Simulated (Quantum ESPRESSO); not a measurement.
# CoP (Fm-3m) in Quantum ESPRESSO: reference runs

Aim: a first look at CoP with PBE, on the cell as given and on a disturbed one.

Everything below comes from runs of Quantum ESPRESSO 7.5. Logs are shortened: lines on timing, memory, paths and dates and some standing lists are left out, and cuts for length are marked.

## 1. Starting point

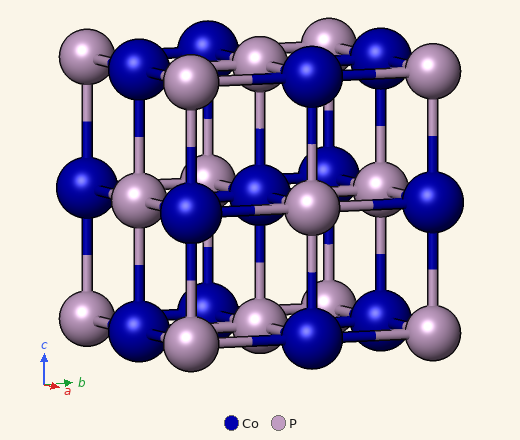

The structure, seen slightly off an axis (cobalt blue, phosphorus pink).

The cell was built by a generator and needn't be a form met in nature.

## 2. Single point, PBE, collinear spin, ferromagnetic start

File pw.in:

```
&CONTROL
  calculation = 'scf'
  prefix = 'pwscf'
  outdir = './tmp'
  pseudo_dir = './pseudo'
  tprnfor = .true.
  tstress = .true.
  disk_io = 'low'
/
&SYSTEM
  ibrav = 0
  nat = 2
  ntyp = 2
  ecutwfc = 55
  ecutrho = 440
  nbnd = 21
  occupations = 'smearing'
  smearing = 'fd'
  degauss = 0.00367493
  nspin = 2
  starting_magnetization(1) = 0.1176
  starting_magnetization(2) = 0
/
&ELECTRONS
  conv_thr = 4d-10
  electron_maxstep = 120
  mixing_beta = 0.3
/
ATOMIC_SPECIES
Co    58.9332 Co_pbe_v1.2.uspp.F.UPF
P     30.9738 P.pbe-n-rrkjus_psl.1.0.0.UPF
CELL_PARAMETERS angstrom
   0.0000000000    2.3107900000    2.3107900000
   2.3107900000    0.0000000000    2.3107900000
   2.3107900000    2.3107900000    0.0000000000
ATOMIC_POSITIONS crystal
Co     0.5000000000    0.5000000000    0.5000000000
P      0.0000000000    0.0000000000    0.0000000000
K_POINTS automatic
10 10 10 0 0 0
```

File pp_density.in:

```
&INPUTPP
  prefix = 'pwscf'
  outdir = './tmp'
  filplot = 'density.dat'
  plot_num = 0
/
&PLOT
  nfile = 1
  filepp(1) = 'density.dat'
  iflag = 3
  output_format = 6
  fileout = 'density.cube'
/
```

File pp_potential.in:

```
&INPUTPP
  prefix = 'pwscf'
  outdir = './tmp'
  filplot = 'potential.dat'
  plot_num = 11
/
&PLOT
  nfile = 1
  filepp(1) = 'potential.dat'
  iflag = 3
  output_format = 6
  fileout = 'potential.cube'
/
```

File pp_spin.in:

```
&INPUTPP
  prefix = 'pwscf'
  outdir = './tmp'
  filplot = 'spin.dat'
  plot_num = 6
/
&PLOT
  nfile = 1
  filepp(1) = 'spin.dat'
  iflag = 3
  output_format = 6
  fileout = 'spin.cube'
/
```

Potentials or basis: SSSP 1.3 efficiency PBE.

Command:

```bash
$ OMP_NUM_THREADS=1 pw.x -in pw.in > pw.out
$ OMP_NUM_THREADS=1 pp.x -in pp_density.in > pp_density.out
$ OMP_NUM_THREADS=1 pp.x -in pp_potential.in > pp_potential.out
$ OMP_NUM_THREADS=1 pp.x -in pp_spin.in > pp_spin.out
```

pw.out:

```text
This program is part of the open-source Quantum ESPRESSO suite
     for quantum simulation of materials; please cite
[... 9 lines left out ...]
     --------------------
     sticks:   dense  smooth     PW     G-vecs:    dense   smooth      PW
     Sum        1159     583    187                25893     9257    1639

     Using Slab Decomposition

     bravais-lattice index     =            0
     lattice parameter (alat)  =       6.1755  a.u.
     unit-cell volume          =     166.5360 (a.u.)^3
     number of atoms/cell      =            2
     number of atomic types    =            2
     number of electrons       =        22.00
     number of Kohn-Sham states=           21
     kinetic-energy cutoff     =      55.0000  Ry
     charge density cutoff     =     440.0000  Ry
     scf convergence threshold =      4.0E-10
     mixing beta               =       0.3000
     number of iterations used =            8  plain     mixing
     Exchange-correlation= PBE
                           (   1   4   3   4   0   0   0)

     celldm(1)=   6.175532  celldm(2)=   0.000000  celldm(3)=   0.000000
     celldm(4)=   0.000000  celldm(5)=   0.000000  celldm(6)=   0.000000

     crystal axes: (cart. coord. in units of alat)
               a(1) = (   0.000000   0.707107   0.707107 )
               a(2) = (   0.707107   0.000000   0.707107 )
               a(3) = (   0.707107   0.707107   0.000000 )

     reciprocal axes: (cart. coord. in units 2 pi/alat)
               b(1) = ( -0.707107  0.707107  0.707107 )
               b(2) = (  0.707107 -0.707107  0.707107 )
               b(3) = (  0.707107  0.707107 -0.707107 )

     PseudoPot. # 1 for Co read from file:
     Co_pbe_v1.2.uspp.F.UPF
     Pseudo is Ultrasoft + core correction, Zval = 17.0
     Generated by new atomic code, or converted to UPF format
     Using radial grid of  863 points,  6 beta functions with:
                l(1) =   0
                l(2) =   0
                l(3) =   1
                l(4) =   1
                l(5) =   2
                l(6) =   2
     Q(r) pseudized with  8 coefficients,  rinner =    1.200   1.200   1.200
                                                       1.200   1.200

     PseudoPot. # 2 for P  read from file:
     P.pbe-n-rrkjus_psl.1.0.0.UPF
     Pseudo is Ultrasoft + core correction, Zval =  5.0
     Generated using "atomic" code by A. Dal Corso  v.5.1
     Using radial grid of 1147 points,  6 beta functions with:
                l(1) =   0
                l(2) =   0
                l(3) =   1
                l(4) =   1
                l(5) =   2
                l(6) =   2
     Q(r) pseudized with 0 coefficients

     atomic species   valence    mass     pseudopotential
     Co               17.00    58.93320     Co( 1.00)
     P                 5.00    30.97380     P ( 1.00)

     Starting magnetic structure
     atomic species   magnetization
     Co              0.118
     P               0.000

     48 Sym. Ops., with inversion, found

   Cartesian axes

     site n.     atom                  positions (alat units)
         1        Co     tau(   1) = (   0.7071068   0.7071068   0.7071068  )
         2        P      tau(   2) = (   0.0000000   0.0000000   0.0000000  )

     number of k points=    47  Fermi-Dirac smearing, width (Ry)=  0.0037
                       cart. coord. in units 2pi/alat
        k(    1) = (   0.0000000   0.0000000   0.0000000), wk =   0.0010000
        k(    2) = (   0.0707107   0.0707107  -0.0707107), wk =   0.0080000
        k(    3) = (   0.1414214   0.1414214  -0.1414214), wk =   0.0080000
        k(    4) = (   0.2121320   0.2121320  -0.2121320), wk =   0.0080000
        k(    5) = (   0.2828427   0.2828427  -0.2828427), wk =   0.0080000
        k(    6) = (  -0.3535534  -0.3535534   0.3535534), wk =   0.0040000
[... 39 lines left out ...]
        k(   46) = (  -0.0707107  -0.3535534   0.6363961), wk =   0.0240000
        k(   47) = (  -0.7071068   0.2828427   0.0000000), wk =   0.0120000

     Dense  grid:    25893 G-vectors     FFT dimensions: (  45,  45,  45)

     Smooth grid:     9257 G-vectors     FFT dimensions: (  30,  30,  30)

     Check: negative core charge=   -0.000018
     Generating pointlists ...
     new r_m :   0.2917 (alat units)  1.8013 (a.u.) for type    1
     new r_m :   0.2917 (alat units)  1.8013 (a.u.) for type    2

     Initial potential from superposition of free atoms

     starting charge      20.9998, renormalised to      22.0000
     Starting wfcs are   17 randomized atomic wfcs +    4 random wfcs

     Self-consistent Calculation

     iteration #  1     ecut=    55.00 Ry     beta= 0.30
     Davidson diagonalization with overlap
     ethr =  1.00E-02,  avg # of iterations =  6.1

     total energy              =    -307.52489661 Ry
     estimated scf accuracy    <      14.33565190 Ry

     total magnetization       =     1.36 Bohr mag/cell
     absolute magnetization    =     1.40 Bohr mag/cell

     iteration #  2     ecut=    55.00 Ry     beta= 0.30
     Davidson diagonalization with overlap
     ethr =  1.00E-02,  avg # of iterations =  3.0

     total energy              =    -311.80991500 Ry
     estimated scf accuracy    <      12.07316991 Ry

     total magnetization       =     0.07 Bohr mag/cell
     absolute magnetization    =     0.11 Bohr mag/cell
[... 151 lines left out ...]
     iteration # 18     ecut=    55.00 Ry     beta= 0.30
     Davidson diagonalization with overlap
     ethr =  3.24E-10,  avg # of iterations =  2.0

     total energy              =    -312.54019494 Ry
     estimated scf accuracy    <       0.00000001 Ry

     total magnetization       =     0.00 Bohr mag/cell
     absolute magnetization    =     0.00 Bohr mag/cell

     iteration # 19     ecut=    55.00 Ry     beta= 0.30
     Davidson diagonalization with overlap
     ethr =  6.09E-11,  avg # of iterations =  1.0

     Magnetic moment per site  (integrated on atomic sphere of radius R)
     atom   1 (R=0.292)  charge= 15.3096  magn= -0.0000
     atom   2 (R=0.292)  charge=  2.7329  magn= -0.0000

     End of self-consistent calculation

 ------ SPIN UP ------------

          k = 0.0000 0.0000 0.0000 (  1139 PWs)   bands (ev):

   -80.3013 -43.6221 -43.6221 -43.6221   0.2308  12.4235  12.4235  12.4235
    12.4961  12.4961  15.9760  15.9760  15.9760  24.1498  24.9151  24.9151
    24.9151  26.8780  29.0768  29.0768  31.0848

          k = 0.0707 0.0707-0.0707 (  1155 PWs)   bands (ev):

   -80.3012 -43.6237 -43.6223 -43.6223   0.4210  12.1492  12.2148  12.2148
    12.5233  12.5233  15.3983  16.3108  16.3108  23.7638  24.9401  24.9401
    25.0210  27.7160  27.7160  28.1623  31.1549

          k = 0.1414 0.1414-0.1414 (  1167 PWs)   bands (ev):

   -80.3009 -43.6279 -43.6230 -43.6230   0.9800  11.1361  11.6706  11.6706
    12.7548  12.7548  14.5335  17.0477  17.0477  22.3134  24.3726  24.3726
    26.7924  26.9318  26.9318  29.2597  32.5677

          k = 0.2121 0.2121-0.2121 (  1152 PWs)   bands (ev):
[... 155 lines left out ...]
          k = 0.0000-0.5657 0.5657 (  1144 PWs)   bands (ev):

   -80.2998 -43.6357 -43.6309 -43.6277   4.1270   8.6162   9.6827  11.4725
    12.7966  13.6211  13.8877  14.4578  14.7822  19.3641  22.6440  28.0811
    28.3535  29.7486  32.1943  35.9712  36.6328

          k =-0.7071 0.0000 0.0000 (  1162 PWs)   bands (ev):

   -80.2998 -43.6374 -43.6285 -43.6285   3.9274   8.3068  11.2674  12.6478
    12.6478  12.9623  13.7115  13.7115  14.5068  17.9093  21.4189  31.4540
    31.4540  31.8906  32.3123  33.1948  33.1948

          k = 0.2828 0.1414 0.0000 (  1150 PWs)   bands (ev):

   -80.3007 -43.6294 -43.6250 -43.6236   1.4472  10.4896  11.4186  11.5969
    12.6551  12.9579  14.9047  15.4689  17.6821  22.3348  22.8705  24.0594
    25.7157  27.6125  29.7347  31.6358  33.6383

          k = 0.3536 0.2121-0.0707 (  1144 PWs)   bands (ev):

   -80.3004 -43.6330 -43.6264 -43.6244   2.2779   9.4144  10.7671  11.1809
    12.9115  13.2736  14.3551  15.5889  18.0580  21.4614  22.4544  23.7528
    25.9839  28.2117  31.8005  32.1146  35.5661

          k =-0.2828-0.4243 0.5657 (  1149 PWs)   bands (ev):

   -80.3001 -43.6361 -43.6272 -43.6252   3.2492   8.0835  10.3671  10.8934
    13.2047  13.4808  14.0119  16.0410  17.5490  21.2945  21.8940  23.9517
    26.4863  29.0900  31.8282  33.4282  35.3938

          k =-0.2121-0.3536 0.4950 (  1142 PWs)   bands (ev):
[... 65 lines left out ...]
          k =-0.0707-0.3536 0.6364 (  1146 PWs)   bands (ev):

   -80.2998 -43.6339 -43.6322 -43.6280   4.2207   8.7382   9.4239  10.5063
    13.4726  13.6361  13.7766  14.4941  14.8291  22.6883  23.2003  24.8295
    25.4938  30.1936  34.4546  34.5229  37.3357

          k =-0.7071 0.2828 0.0000 (  1154 PWs)   bands (ev):

   -80.2998 -43.6343 -43.6316 -43.6287   4.2634   8.9283   9.6774  10.2953
    13.6570  13.7130  13.7929  13.8870  14.5159  21.8575  23.2768  25.6280
    25.6705  31.4258  34.2449  34.6244  35.8968

 ------ SPIN DOWN ----------

          k = 0.0000 0.0000 0.0000 (  1139 PWs)   bands (ev):

   -80.3013 -43.6221 -43.6221 -43.6221   0.2308  12.4235  12.4235  12.4235
    12.4961  12.4961  15.9759  15.9759  15.9759  24.1498  24.9151  24.9151
    24.9151  26.8781  29.0768  29.0768  31.0847

          k = 0.0707 0.0707-0.0707 (  1155 PWs)   bands (ev):

   -80.3012 -43.6237 -43.6223 -43.6223   0.4209  12.1491  12.2148  12.2148
    12.5233  12.5233  15.3982  16.3107  16.3107  23.7638  24.9400  24.9400
    25.0210  27.7159  27.7159  28.1623  31.1548

          k = 0.1414 0.1414-0.1414 (  1167 PWs)   bands (ev):

   -80.3009 -43.6279 -43.6230 -43.6230   0.9799  11.1361  11.6706  11.6706
    12.7548  12.7548  14.5335  17.0477  17.0477  22.3134  24.3725  24.3725
    26.7924  26.9318  26.9318  29.2597  32.5677

          k = 0.2121 0.2121-0.2121 (  1152 PWs)   bands (ev):
[... 155 lines left out ...]
          k = 0.0000-0.5657 0.5657 (  1144 PWs)   bands (ev):

   -80.2998 -43.6357 -43.6310 -43.6277   4.1269   8.6161   9.6827  11.4724
    12.7965  13.6211  13.8877  14.4578  14.7822  19.3641  22.6440  28.0811
    28.3534  29.7486  32.1942  35.9711  36.6327

          k =-0.7071 0.0000 0.0000 (  1162 PWs)   bands (ev):

   -80.2998 -43.6374 -43.6285 -43.6285   3.9273   8.3068  11.2674  12.6478
    12.6478  12.9623  13.7114  13.7114  14.5068  17.9092  21.4189  31.4540
    31.4540  31.8905  32.3123  33.1948  33.1948

          k = 0.2828 0.1414 0.0000 (  1150 PWs)   bands (ev):

   -80.3007 -43.6294 -43.6250 -43.6236   1.4471  10.4895  11.4186  11.5969
    12.6550  12.9579  14.9046  15.4688  17.6821  22.3347  22.8705  24.0594
    25.7157  27.6125  29.7347  31.6358  33.6382

          k = 0.3536 0.2121-0.0707 (  1144 PWs)   bands (ev):

   -80.3004 -43.6330 -43.6265 -43.6244   2.2779   9.4143  10.7671  11.1809
    12.9114  13.2735  14.3550  15.5889  18.0580  21.4614  22.4544  23.7528
    25.9839  28.2117  31.8005  32.1146  35.5661

          k =-0.2828-0.4243 0.5657 (  1149 PWs)   bands (ev):

   -80.3002 -43.6361 -43.6273 -43.6252   3.2491   8.0834  10.3670  10.8934
    13.2046  13.4808  14.0118  16.0410  17.5489  21.2944  21.8940  23.9516
    26.4863  29.0900  31.8282  33.4282  35.3938

          k =-0.2121-0.3536 0.4950 (  1142 PWs)   bands (ev):
[... 65 lines left out ...]
          k =-0.0707-0.3536 0.6364 (  1146 PWs)   bands (ev):

   -80.2999 -43.6339 -43.6322 -43.6280   4.2206   8.7382   9.4239  10.5063
    13.4726  13.6360  13.7766  14.4940  14.8291  22.6882  23.2003  24.8294
    25.4938  30.1935  34.4546  34.5229  37.3351

          k =-0.7071 0.2828 0.0000 (  1154 PWs)   bands (ev):

   -80.2998 -43.6343 -43.6316 -43.6287   4.2634   8.9283   9.6774  10.2952
    13.6570  13.7129  13.7929  13.8869  14.5159  21.8574  23.2768  25.6280
    25.6704  31.4258  34.2449  34.6244  35.8968

     the Fermi energy is    14.4504 ev

!    total energy              =    -312.54019494 Ry
     estimated scf accuracy    <          1.0E-10 Ry
     smearing contrib. (-TS)   =      -0.00109627 Ry
     internal energy E=F+TS    =    -312.53909867 Ry

     The total energy is F=E-TS. E is the sum of the following terms:
     one-electron contribution =    -203.42151075 Ry
     hartree contribution      =     114.09998101 Ry
     xc contribution           =     -37.16415684 Ry
     ewald contribution        =    -186.05341209 Ry

     total magnetization       =    -0.00 Bohr mag/cell
     absolute magnetization    =     0.00 Bohr mag/cell

     convergence has been achieved in  19 iterations

     Forces acting on atoms (cartesian axes, Ry/au):

     atom    1 type  1   force =     0.00000000    0.00000000   -0.00000000
     atom    2 type  2   force =     0.00000000    0.00000000    0.00000000

     Total force =     0.000000     Total SCF correction =     0.000000

     Computing stress (Cartesian axis) and pressure

          total   stress  (Ry/bohr**3)                   (kbar)     P=        0.81
   0.00000548  -0.00000000  -0.00000000            0.81       -0.00       -0.00
  -0.00000000   0.00000548  -0.00000000           -0.00        0.81       -0.00
  -0.00000000  -0.00000000   0.00000548           -0.00       -0.00        0.81

=------------------------------------------------------------------------------=
   JOB DONE.
=------------------------------------------------------------------------------=
```

Run time: 79 s. Hardware: 1 thread of Arm Neoverse V1, shared host; peak memory 0.16 GiB.

Results:

| Quantity | Value |
| --- | --- |
| Free energy | -4252.3260 eV |
| Pressure | 0.1 GPa |
| Band gap on the k mesh | none (metal or under the smearing width) |
| Net moment | 0.00 μB per cell |
| Absolute moment | 0.00 μB per cell |
| Valence electrons inside the program's atomic spheres | Co 15.31; P 2.73 |

Levels at points of the mesh, in eV from the Fermi level:
Spin up:
```tsv
k point	band 8	band 9	band 10	band 11	band 12	band 13	band 14	band 15
(0.00, 0.00, 0.00)	-2.03	-1.95	-1.95	1.53	1.53	1.53	9.70	10.46
(0.00, 0.00, -0.50)	-3.76	-0.98	-0.98	-0.42	4.53	4.53	5.41	6.60
(0.00, -0.50, -0.50)	-1.80	-1.80	-1.49	-0.74	-0.74	0.06	3.46	6.97
```
Spin down:
```csv
k point,band 8,band 9,band 10,band 11,band 12,band 13,band 14,band 15
"(0.00, 0.00, 0.00)",-2.03,-1.95,-1.95,1.53,1.53,1.53,9.70,10.46
"(0.00, 0.00, -0.50)",-3.76,-0.98,-0.98,-0.42,4.53,4.53,5.41,6.60
"(0.00, -0.50, -0.50)",-1.80,-1.80,-1.49,-0.74,-0.74,0.06,3.46,6.97
```

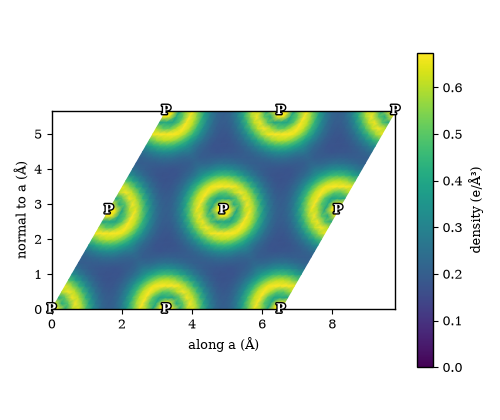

Electron density as the program wrote it (valence pseudo-density) in the ac plane at y = 0.000 (fractional), which holds P.

Caveat: the starting moments collapsed, and a magnetic state may lie lower.

[end of part 1 of 2]
